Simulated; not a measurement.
Run report: NiSi₂, geometry relaxation (part 2 of 2)

NiSi₂ (I4/mmm, 3 atoms in the cell); DFT, PBE, PAW with the program's default frozen-core files, scalar-relativistic, no spin polarisation; cutoff 420 eV, 14×14×14 k-mesh, Fermi–Dirac smearing of 0.05 eV. Its volume is 0.80 times that of the source entry. It belongs to a series of runs on one base structure; here: shape and atoms relaxed at 0.8 of the volume.

Geometry of the input (Å; fractional positions):
```
-1.5375  1.5375  3.2649
1.5375  -1.5375  3.2649
1.5375  1.5375  -3.2649
Ni 0.0000  0.0000  0.0000
Si 0.3321  0.3321  -0.0000
Si -0.3321  -0.3321  0.0000
```

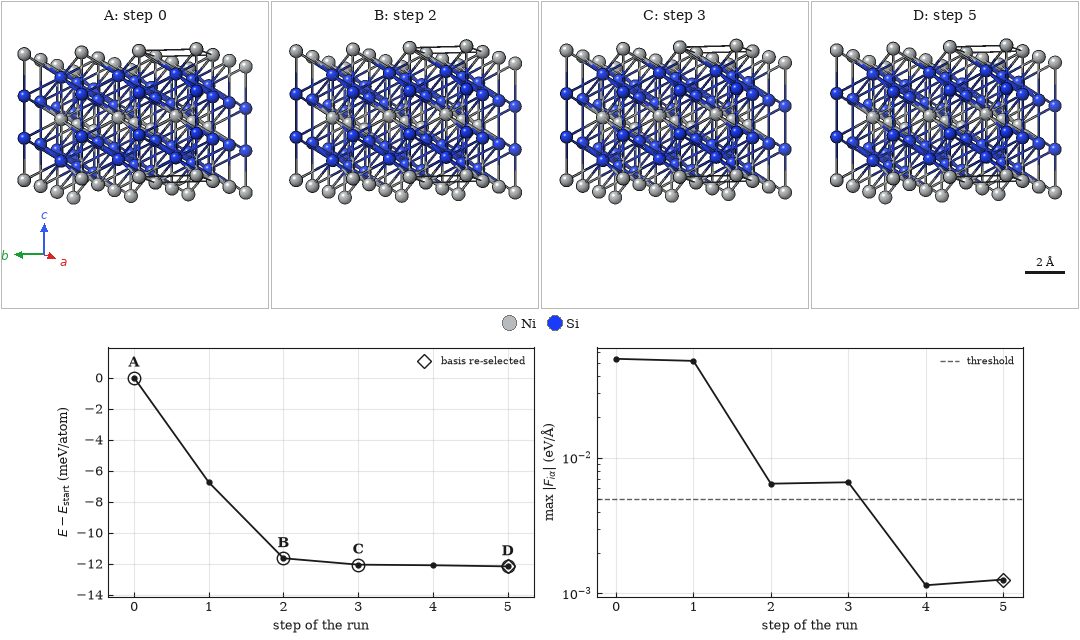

Fig. 1: Frames of the relaxation (ball-and-stick view of the cell 2 times as large as that of the calculation, set on its symmetry axes, repeated 3 × 3 × 1, seen at an oblique angle) above the curves, on which the letters mark them (the first geometry is step 0 here and step 1 in the log).

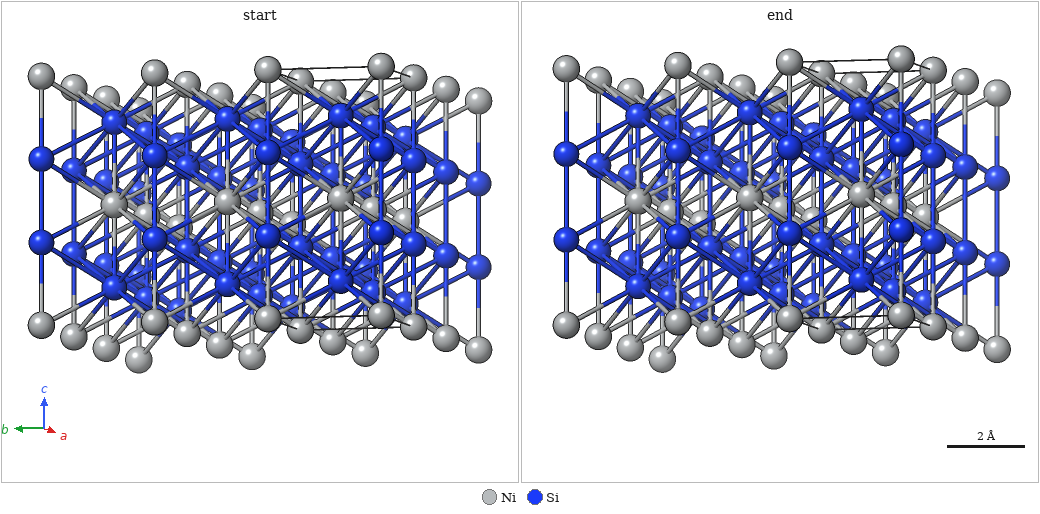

Fig. 2: Before (left) and after (right) the relaxation, at one scale (ball-and-stick view of the cell 2 times as large as that of the calculation, set on its symmetry axes, repeated 3 × 3 × 1, seen at an oblique angle). The atoms keep their places relative to the cell (all moves are under 0.005 Å). The drawn cell changes at constant volume: a = b 3.075 → 3.030 Å (−1.5 %), c 6.530 → 6.723 Å (+3.0 %). Among the contacts that change: Ni1–Si2 2.169 → 2.237 Å, Si2–Si3 2.192 → 2.250 Å. The space group stays I4/mmm (No. 139). After 4 geometry steps the energy has fallen by 12.1 meV per atom. The largest force component goes from 0.054 to 0.0013 eV/Å. The pressure goes from 52.09 to 49.71 GPa. A last SCF at the same geometry on a re-selected plane-wave basis shifts the energy by −0.1 meV per atom. (Atoms are counted from 1 in the order of the input.)

```
basis re-selected at this cell: Δ(F+E_penalty+E_count) = -2.201e-4 eV, ΔP = +0.009 GPa vs the last step (what re-selecting the basis moved, of the pressure what is left beyond the Pulay correction that the steps carried, after the strain that the cell walked since its last selection, with what the two solves' SCF thresholds leave and, on support functions, any second-order correction that the steps lacked; it is no measure of the basis error at this ecutwfc). This SCF's stress stands 1.68e-2 GPa from its target on what of the cell is left free (relax.cell.stress_tol is 1.10e-1 GPa) and its largest allowed force component is 1.26e-3 eV/Å (relax.f_tol is 5.00e-3 eV/Å): within both
SCF converged after 6 iterations
Free energy (F): -7110.321460 eV
Harris-Foulkes:  -7110.321460 eV  (|F-HF|=2.73e-12)
Internal energy: -7110.305304 eV  (E = F + TS)
E sigma→0 (E₀):  -7110.313382 eV
Entropy (-TS):   -0.016156 eV (-5.385 meV/atom)
Fermi energy:    17.996128 eV
--- Per-component energies (eV) ---
  E_band       = -233.290172
  E_kinetic    = 384.752231
  E_local      = -4485.138352  (includes V_loc(G=0)·N_el)
  E_nonlocal   = 689.354266
  E_hartree    = 1962.607536
  E_xc         = -204.168883
  E_vxc        = -214.916648  (∫ρ·V_xc dr)
  E_paw        = -2656.850559  (= ΣΔE_a)
  E_vpaw       = -532.556965  (= ΣTr[D̂ρ^β])
  E_aug_tail   = 0.000474  (compensation charges beyond the density's cutoff)
  E_ewald      = -2800.862018
  E_smearing   = -0.016156  (= −TS)
  E_closure    = -0.000000  (closes the sum)
  Σ components = -7110.321460   (vs F -7110.321460, Δ=0.00e0)
--- Forces (eV/Å), atoms counted from 1 ---
  atom   1  Ni     0.00000000     0.00000000     0.00000000
  atom   2  Si    -0.00000000    -0.00000000    -0.00126387
  atom   3  Si     0.00000000    -0.00000000     0.00126387
  max |Σ_I F_I| component: 1.39e-17 eV/Å
--- Stress (GPa, compression-positive) ---
       49.698304       0.000000       0.000000
        0.000000      49.698304       0.000000
        0.000000       0.000000      49.723489
  P = ⅓ Tr σ = 49.7067 GPa (497.067 kbar)
--- Band table (eV; the first three rows and the last of 244) ---
  k-point 0: bands = ["-86.6752", "-47.3142", "-46.9940", "-46.9940", "1.5420", "10.8550", "13.3550", "13.3550", "13.6379", "14.7287", "14.7843", "17.5554", "19.7909", "19.7909", "20.1573", "20.1573", "20.4503"]
  k-point 1: bands = ["-86.6752", "-47.3141", "-46.9946", "-46.9946", "1.7043", "10.9481", "13.1239", "13.1960", "13.6256", "14.6375", "14.9028", "17.3721", "18.7702", "18.8890", "19.8133", "20.0851", "21.9987"]
  k-point 2: bands = ["-86.6750", "-47.3138", "-46.9963", "-46.9962", "2.1877", "11.1881", "12.5193", "12.8869", "13.6010", "14.1817", "15.0939", "17.0609", "17.9749", "18.0774", "19.0092", "20.0040", "24.2851"]
  k-point 243: bands = ["-86.6752", "-47.3150", "-46.9941", "-46.9941", "4.0133", "5.5950", "13.1424", "13.2848", "14.4230", "14.4230", "14.8620", "15.7327", "15.7327", "20.9242", "20.9326", "27.2032", "27.4138"]
--- Relaxed structure (5 steps of the walk, 5 accepted, 1 SCFs on fresh bases) ---
  F+E_penalty+E_count = -7110.32145962 eV   max|allowed force component| = 1.264e-3 eV/Å   (the final SCF, on the basis selected at the relaxed cell)
  cell:  # Å, volume = 30.8698 Å³
    - [-1.5151623000583252, 1.5151623000583252, 3.361676421450155]
    - [1.5151623000583252, -1.5151623000583252, 3.361676421450155]
    - [1.5151623000583252, 1.5151623000583252, -3.361676421450155]
  atoms:
    - { symbol: Ni, position: [-5.534719185438728e-21, -5.534719185438692e-21, 2.218261696027843e-35] }
    - { symbol: Si, position: [0.3327084706537128, 0.3327084706537128, -1.1362594007928362e-35] }
    - { symbol: Si, position: [-0.3327084706537128, -0.3327084706537128, -1.0820022952350064e-35] }
```

Trajectory as extended XYZ (Å, eV, eV/Å), 6 frames, from step=1 to step=6:
```
3
Lattice="-1.5375 1.5375 3.2649 1.5375 -1.5375 3.2649 1.5375 1.5375 -3.2649" Properties=species:S:1:pos:R:3:forces:R:3 step=1 energy=-7110.28494 pressure_GPa=52.09
Ni    0.0000    0.0000    0.0000    0.0000   0.0000   0.0000
Si    0.0000    0.0000    2.1686    0.0000   0.0000   0.0535
Si    0.0000    0.0000   -2.1686    0.0000   0.0000  -0.0535
3
Lattice="-1.5307 1.5307 3.2938 1.5307 -1.5307 3.2938 1.5307 1.5307 -3.2938" Properties=species:S:1:pos:R:3:forces:R:3 step=2 energy=-7110.30519 pressure_GPa=51.15
Ni    0.0000    0.0000    0.0000    0.0000   0.0000   0.0000
Si    0.0000    0.0000    2.1884    0.0000   0.0000   0.0517
Si    0.0000    0.0000   -2.1884    0.0000   0.0000  -0.0517
3
Lattice="-1.5201 1.5201 3.3400 1.5201 -1.5201 3.3400 1.5201 1.5201 -3.3400" Properties=species:S:1:pos:R:3:forces:R:3 step=3 energy=-7110.31989 pressure_GPa=50.06
Ni    0.0000    0.0000    0.0000    0.0000   0.0000   0.0000
Si    0.0000    0.0000    2.2215    0.0000   0.0000   0.0064
Si    0.0000    0.0000   -2.2215    0.0000   0.0000  -0.0064
3
Lattice="-1.5166 1.5166 3.3551 1.5166 -1.5166 3.3551 1.5166 1.5166 -3.3551" Properties=species:S:1:pos:R:3:forces:R:3 step=4 energy=-7110.32113 pressure_GPa=49.80
Ni    0.0000    0.0000    0.0000    0.0000   0.0000   0.0000
Si    0.0000    0.0000    2.2321    0.0000   0.0000   0.0066
Si    0.0000    0.0000   -2.2321    0.0000   0.0000  -0.0066
3
Lattice="-1.5152 1.5152 3.3617 1.5152 -1.5152 3.3617 1.5152 1.5152 -3.3617" Properties=species:S:1:pos:R:3:forces:R:3 step=5 energy=-7110.32124 pressure_GPa=49.70
Ni    0.0000    0.0000    0.0000    0.0000   0.0000   0.0000
Si    0.0000    0.0000    2.2369    0.0000   0.0000  -0.0011
Si    0.0000    0.0000   -2.2369    0.0000   0.0000   0.0011
3
Lattice="-1.5152 1.5152 3.3617 1.5152 -1.5152 3.3617 1.5152 1.5152 -3.3617" Properties=species:S:1:pos:R:3:forces:R:3 step=6 energy=-7110.32146 pressure_GPa=49.71
Ni    0.0000    0.0000    0.0000    0.0000   0.0000   0.0000
Si    0.0000    0.0000    2.2369    0.0000   0.0000  -0.0013
Si    0.0000    0.0000   -2.2369    0.0000   0.0000   0.0013
```

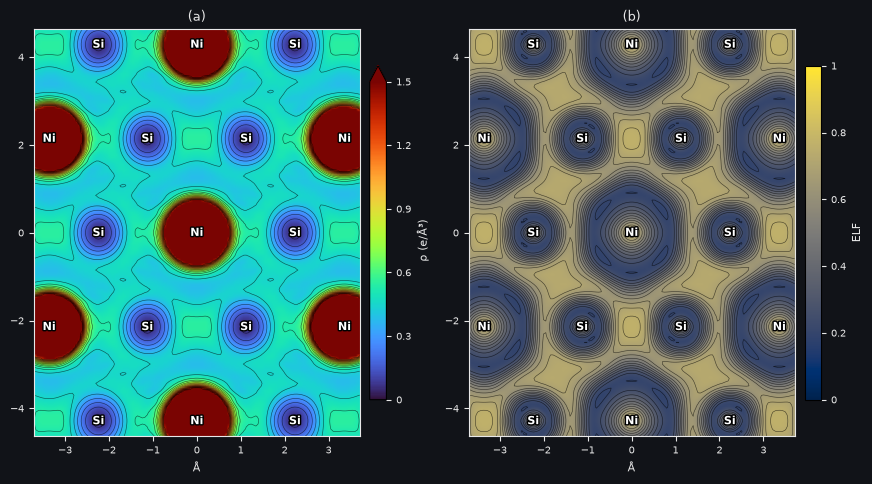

Fig. 3: (a) valence electron density; (b) ELF on the (110) plane of the conventional cell. Si–Ni (2.24 Å): ρ at the midpoint is about 0.54 e/Å³; the ELF is about 0.40 at the midpoint. Si–Si (2.25 Å): ρ at the midpoint is about 0.55 e/Å³, a local maximum along the line; the ELF peaks at about 0.75 between the atoms, which marks a covalent bond. Si–Si (2.41 Å): the density is about 0.45 e/Å³ at the midpoint, a local maximum along the line; the ELF peaks at about 0.75 between the atoms (a covalent bond). Si–Ni (2.42 Å): the density is about 0.41 e/Å³ at the midpoint; the ELF is about 0.45 at the midpoint. Away from the nuclei the density in this plane falls to 0.38 e/Å³ at its lowest. The strong features right at Ni lie inside the PAW spheres (semicore, d or f shells) and say nothing about bonding. The fields are those of the smooth PAW valence density.

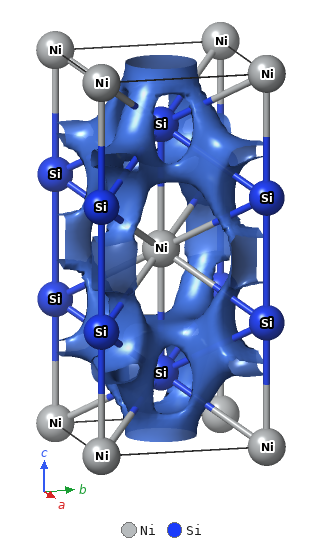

Fig. 4: Isosurface of the ELF at 0.6 (blue), seen slightly off an axis. Only the valence region is drawn (cores and ρ < 0.01 e/Å³ removed). Sticks mark near contacts. The outline is the cell set on symmetry axes. Profiles from the grid: Si–Ni (2.24 Å): the ELF is about 0.40 at the midpoint. Si–Si (2.25 Å): the ELF peaks at about 0.75 between the atoms, which marks a covalent bond.

Summary:

| quantity | value |
| --- | --- |
| outcome | converged |
| space group (tolerance 0.01 Å) | I4/mmm (139) |
| electrons treated | 26 |
| free energy | −7110.3215 eV |
| Fermi energy | 17.996 eV |
| pressure | 49.71 GPa |
| final volume | 30.87 Å³ |
| largest force (length of the vector) at the end | 0.001 eV/Å |
| final cell | a = 3.987 Å, b = 3.987 Å, c = 3.987 Å, α = 135.32°, β = 135.32°, γ = 65.03° |
| hardware | 1 thread of Intel Xeon (Granite Rapids), 32 GiB of memory available, shared host |
| wall time | 23 s |
| peak memory | 0.48 GiB |

Notes:

The run has no spin polarisation, so a magnetic state may lie lower. The cell is under a pressure of 50 GPa at this level, so it is not at its volume of zero pressure.
